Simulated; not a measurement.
# Two runs on ZnO

System: ZnO (P6₃mc, 8 atoms in the cell).
Method of run 1: DFT, r2SCAN, plane waves, PAW, no spin polarisation.

The structure was built on a prototype by a generator. The geometry comes from this level: r2SCAN. Text and figures count atoms from 1; the logs count them from 0 in places.

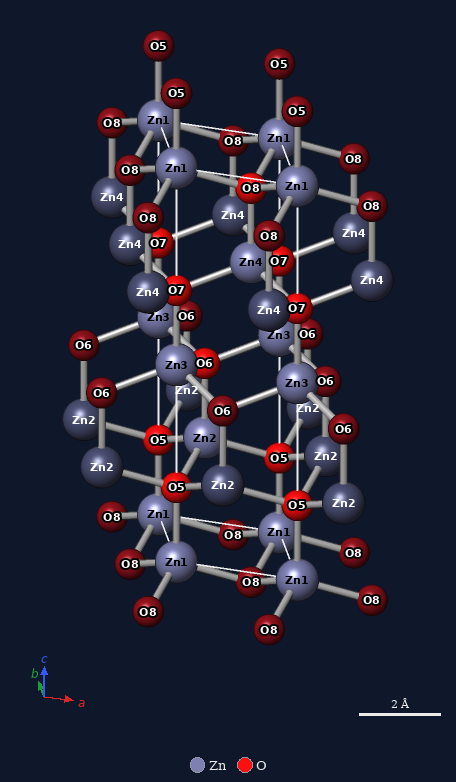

The structure as given in the input (ball-and-stick view of the cell of the calculation, seen at an oblique angle; neighbours outside the cell are drawn fainter; atoms are numbered from 1 in the order of the input). Near neighbours in the crystal (not all of them lie inside the picture): Zn has 4 O at 1.97 to 1.98 Å; O has 4 Zn at 1.97 to 1.98 Å.

## Input, run 1
```yaml
crystal:
  lattice:
    - [3.2264991346, 0.0, 0.0]
    - [-1.6132495673, 2.7942302158, 0.0]
    - [0.0, 0.0, 10.4726020683]
  atoms:
    - { symbol: Zn, position: [0.0, 0.0, -0.0006159377] }
    - { symbol: Zn, position: [0.3333333333, 0.6666666667, 0.2495637823] }
    - { symbol: Zn, position: [0.0, 0.0, 0.4993840623] }
    - { symbol: Zn, position: [0.6666666667, 0.3333333333, 0.7495637823] }
    - { symbol: O, position: [0.0, 0.0, 0.1881525681] }
    - { symbol: O, position: [0.3333333333, 0.6666666667, 0.4378995872] }
    - { symbol: O, position: [0.0, 0.0, 0.6881525681] }
    - { symbol: O, position: [0.6666666667, 0.3333333333, 0.9378995872] }
kpoints:
  mp_grid: { grid: [12, 12, 4] }
  band_path:
    path:
      - [0.0, 0.0, 0.0]
      - [0.5, 0.0, 0.0]
      - [0.3333333333, 0.3333333333, 0.0]
      - [0.0, 0.0, 0.5]
      - [0.5, 0.0, 0.5]
      - [0.3333333333, 0.3333333333, 0.5]
    npoints: 1
hamiltonian:
  xc: r2scan
scf:
  occupations: { method: fixed }
  n_extra_bands: 6
output:
  forces: true
  stress: true
  eigenvalues: true
```

Command:
```bash
dft run input.yaml --threads 2 --pin off --max-ram 3686MiB --backend cpu --events-out ev --progress --plain --runs-dir out
```

Hardware: 2 threads of Arm Neoverse V1, 24 GiB of memory available, shared host.

## Output, shortened to warnings, some set-up lines, iterations and results (run 1)
```
Basis set: ecut = 500 eV, 2373 PW (Γ), exchange–correlation on 96×96×320 points (64 copies of the dense FFT grid, shifted against one another)
Symmetry: 12 space group operations
k-points: 57 of 576 (time reversal used)
Initial density: superposition of atomic densities (neutral atoms: chi_scale 0, normalization atom), corrected by the library's trained network
[...]
SCF iter   1: F=—  HF=-15579.626789 eV  |F-HF|=—  |Δ(HF+E_count)|=         —  Δρ=2.02e-2  dr2=1.89e-1  dr2_τ=2.01e-1  ethr=1.77e-3  ⟨swp⟩=4.6  Hψ=7737  notcnv=0  defer=204
SCF iter   2: F=—  HF=-15579.676702 eV  |F-HF|=—  |Δ(HF+E_count)|=   4.99e-2  Δρ=4.99e-3  dr2=1.93e-2  dr2_τ=1.36e-3  ethr=2.63e-4  ⟨swp⟩=2.2  Hψ=4845  notcnv=0  defer=202
SCF iter   3: F=—  HF=-15579.671592 eV  |F-HF|=—  |Δ(HF+E_count)|=   5.11e-3  Δρ=4.80e-3  dr2=1.11e-2  dr2_τ=4.25e-4  ethr=2.68e-5  ⟨swp⟩=2.0  Hψ=4233  notcnv=0  defer=228
SCF iter   4: F=—  HF=-15579.669096 eV  |F-HF|=—  |Δ(HF+E_count)|=   2.50e-3  Δρ=5.71e-4  dr2=2.59e-4  dr2_τ=5.44e-5  ethr=1.55e-5  ⟨swp⟩=3.0  Hψ=4206  notcnv=0  defer=228
SCF iter   5: F=—  HF=-15579.669260 eV  |F-HF|=—  |Δ(HF+E_count)|=   1.64e-4  Δρ=3.09e-4  dr2=5.79e-5  dr2_τ=4.28e-6  ethr=3.60e-7  ⟨swp⟩=2.1  Hψ=3618  notcnv=0  defer=186
SCF iter   6: F=—  HF=-15579.669311 eV  |F-HF|=—  |Δ(HF+E_count)|=   5.09e-5  Δρ=5.02e-5  dr2=2.41e-6  dr2_τ=3.98e-8  ethr=8.04e-8  ⟨swp⟩=2.0  Hψ=3804  notcnv=0  defer=99
SCF iter   7: F=—  HF=-15579.669313 eV  |F-HF|=—  |Δ(HF+E_count)|=   2.23e-6  Δρ=2.67e-5  dr2=5.18e-7  dr2_τ=2.52e-8  ethr=3.34e-9  ⟨swp⟩=2.0  Hψ=4168  notcnv=0  defer=99
SCF iter   8: F=—  HF=-15579.669313 eV  |F-HF|=—  |Δ(HF+E_count)|=   1.04e-7  Δρ=1.32e-5  dr2=1.21e-7  dr2_τ=2.81e-9  ethr=7.19e-10  ⟨swp⟩=2.0  Hψ=4125  notcnv=0  defer=99
SCF iter   9: F=-15579.669313 eV  HF=-15579.669313 eV  |F-HF|=2.33e-8  |Δ(HF+E_count)|=   2.75e-8  Δρ=6.96e-6  dr2=3.72e-8  dr2_τ=3.92e-9  ethr=1.39e-10  ⟨swp⟩=9.9  Hψ=11168  …
SCF 1 converged in 9 iterations: F = -15579.669313 eV  dr2 = 3.72e-8
NSCF: frozen V_eff on 6 k-points
SCF converged after 9 iterations
Free energy (F): -15579.669313 eV
Harris-Foulkes:  -15579.669313 eV  (|F-HF|=2.33e-8)
Internal energy: -15579.669313 eV  (E = F + TS)
E sigma→0 (E₀):  -15579.669313 eV
Fermi energy:    6.976523 eV
--- Per-component energies (eV) ---
  E_band       = 99.235530
  E_kinetic    = 1225.520478
  E_local      = -8000.286152  (includes V_loc(G=0)·N_el)
  E_nonlocal   = 2684.841084
  E_hartree    = 3300.462791
  E_xc         = -785.550592
  E_vxc        = -631.576415  (∫ρ·V_xc dr)
  E_paw        = -8057.751436  (= ΣΔE_a)
  E_vpaw       = -1818.493044  (= ΣTr[D̂ρ^β])
  E_aug_tail   = 0.003612  (compensation charges beyond the density's cutoff)
  E_vtau       = 38.307415  (kinetic-family band-sum trace: ∫τ·v_τ [+ j·A + Jᵃ·Aᵃ] dr)
  E_ewald      = -5946.050860
  E_core_change = -0.858239  (= ΣΔE_core)
  E_smearing   = -0.000000  (= −TS)
  E_closure    = -0.000000  (closes the sum)
  Σ components = -15579.669313   (vs F -15579.669313, Δ=0.00e0)
--- Forces (eV/Å), atoms counted from 1 ---
  atom   1  Zn    -0.00000000    -0.00000000     0.00054348
  atom   2  Zn     0.00000000    -0.00000000     0.00119288
  atom   3  Zn    -0.00000000     0.00000000     0.00054348
  atom   4  Zn     0.00000000     0.00000000     0.00119288
  atom   5  O      0.00000000    -0.00000000    -0.00084876
  atom   6  O      0.00000000     0.00000000    -0.00105814
  atom   7  O      0.00000000     0.00000000    -0.00084876
  atom   8  O     -0.00000000    -0.00000000    -0.00105814
  max |Σ_I F_I| component: 3.41e-4 eV/Å
--- Stress (GPa, compression-positive) ---
       -0.000270       0.000000      -0.000000
        0.000000      -0.000270      -0.000000
       -0.000000       0.000000      -0.001129
  P = ⅓ Tr σ = -0.0006 GPa (-0.006 kbar)
```

Run 2 used a changed input.

## The two runs side by side

| quantity | run 1 | run 2 |
| --- | --- | --- |
| outcome | converged | converged |
| free energy per atom (eV) | −1947.4587 | −1943.4102 |
| gap on the mesh (eV) | 1.18 | 0.75 |
| pressure (GPa) | 0.00 | 6.07 |
| largest force (eV/Å) | 0.001 | 0.007 |
| SCF iterations | 9 | 8 |
| irreducible k-points | 57 | 57 |
| plane waves at Γ | 2373 | 1907 |
| wall time (shared host) | 33 s | 14 s |

What was changed in the input?

The change (lines with − go, lines with + come):
```diff
-  xc: r2scan
+  xc: pbe
```

The total energies belong to different methods, so their difference says nothing on which is more stable or more accurate. The gap on the mesh goes from 1.18 to 0.75 eV. The pressure goes from 0.00 to 6.07 GPa. The functional changes from r2SCAN to PBE. The SCF takes 8 iterations against 9. The default cutoff goes from 500 to 420 eV with the change. The plane waves at Γ go from 2373 to 1907. On the same kind of shared host run 2 took about 0.43 times as long.

## Output, shortened to warnings, some set-up lines, iterations and results (run 2)
```
Basis set: ecut = 420 eV, 1907 PW (Γ), exchange–correlation on 48×48×144 points (8 copies of the dense FFT grid, shifted against one another)
Symmetry: 12 space group operations
k-points: 57 of 576 (time reversal used)
Initial density: superposition of atomic densities (neutral atoms: chi_scale 0, normalization atom), corrected by the library's trained network
[...]
SCF iter   1: F=—  HF=-15547.278141 eV  |F-HF|=—  |Δ(HF+E_count)|=         —  Δρ=6.84e-4  dr2=2.02e-4  ethr=1.77e-3  ⟨swp⟩=4.9  Hψ=7582  notcnv=0  defer=212
SCF iter   2: F=—  HF=-15547.281639 eV  |F-HF|=—  |Δ(HF+E_count)|=   3.50e-3  Δρ=4.96e-4  dr2=1.20e-4  ethr=2.81e-7  ⟨swp⟩=3.0  Hψ=6367  notcnv=0  defer=228
SCF iter   3: F=—  HF=-15547.281742 eV  |F-HF|=—  |Δ(HF+E_count)|=   1.04e-4  Δρ=2.86e-4  dr2=5.23e-5  ethr=1.66e-7  ⟨swp⟩=2.1  Hψ=3888  notcnv=0  defer=190
SCF iter   4: F=—  HF=-15547.281925 eV  |F-HF|=—  |Δ(HF+E_count)|=   1.83e-4  Δρ=1.59e-4  dr2=1.89e-5  ethr=7.26e-8  ⟨swp⟩=2.0  Hψ=4444  notcnv=0  defer=227
SCF iter   5: F=—  HF=-15547.281922 eV  |F-HF|=—  |Δ(HF+E_count)|=   3.37e-6  Δρ=5.22e-5  dr2=2.13e-6  ethr=2.63e-8  ⟨swp⟩=2.1  Hψ=4111  notcnv=0  defer=228
SCF iter   6: F=—  HF=-15547.281922 eV  |F-HF|=—  |Δ(HF+E_count)|=   8.21e-8  Δρ=1.95e-5  dr2=5.10e-7  ethr=2.96e-9  ⟨swp⟩=2.0  Hψ=4117  notcnv=0  defer=227
SCF iter   7: F=—  HF=-15547.281922 eV  |F-HF|=—  |Δ(HF+E_count)|=   1.41e-7  Δρ=1.51e-5  dr2=1.39e-7  ethr=7.09e-10  ⟨swp⟩=2.0  Hψ=4117  notcnv=0  defer=228
SCF iter   8: F=-15547.281922 eV  HF=-15547.281922 eV  |F-HF|=4.23e-9  |Δ(HF+E_count)|=   6.41e-8  Δρ=3.90e-6  dr2=1.26e-8  ethr=1.39e-10  ⟨swp⟩=10.5  Hψ=11191  notcnv=0
SCF 1 converged in 8 iterations: F = -15547.281922 eV  dr2 = 1.26e-8
NSCF: frozen V_eff on 6 k-points
SCF converged after 8 iterations
Free energy (F): -15547.281922 eV
Harris-Foulkes:  -15547.281922 eV  (|F-HF|=4.23e-9)
Internal energy: -15547.281922 eV  (E = F + TS)
E sigma→0 (E₀):  -15547.281922 eV
Fermi energy:    7.350319 eV
--- Per-component energies (eV) ---
  E_band       = 137.592367
  E_kinetic    = 1224.690290
  E_local      = -7971.634425  (includes V_loc(G=0)·N_el)
  E_nonlocal   = 2670.545423
  E_hartree    = 3276.200308
  E_xc         = -840.457629
  E_vxc        = -580.460446  (∫ρ·V_xc dr)
  E_paw        = -7960.583461  (= ΣΔE_a)
  E_vpaw       = -1757.958636  (= ΣTr[D̂ρ^β])
  E_aug_tail   = 0.008432  (compensation charges beyond the density's cutoff)
  E_ewald      = -5946.050860
  E_smearing   = -0.000000  (= −TS)
  E_closure    = -0.000000  (closes the sum)
  Σ components = -15547.281922   (vs F -15547.281922, Δ=0.00e0)
--- Forces (eV/Å), atoms counted from 1 ---
  atom   1  Zn     0.00000000    -0.00000000     0.00717123
  atom   2  Zn     0.00000000    -0.00000000    -0.00312938
  atom   3  Zn     0.00000000     0.00000000     0.00717123
  atom   4  Zn    -0.00000000     0.00000000    -0.00312938
  atom   5  O      0.00000000    -0.00000000    -0.00502020
  atom   6  O     -0.00000000     0.00000000     0.00097167
  atom   7  O      0.00000000     0.00000000    -0.00502020
  atom   8  O     -0.00000000    -0.00000000     0.00097167
  max |Σ_I F_I| component: 1.34e-5 eV/Å
--- Stress (GPa, compression-positive) ---
        6.046570       0.000000       0.000000
       -0.000000       6.046570       0.000000
        0.000000       0.000000       6.116553
  P = ⅓ Tr σ = 6.0699 GPa (60.699 kbar)
```

For run 2: The cell is under a pressure of 6.1 GPa at this level, so it is not at its volume of zero pressure.
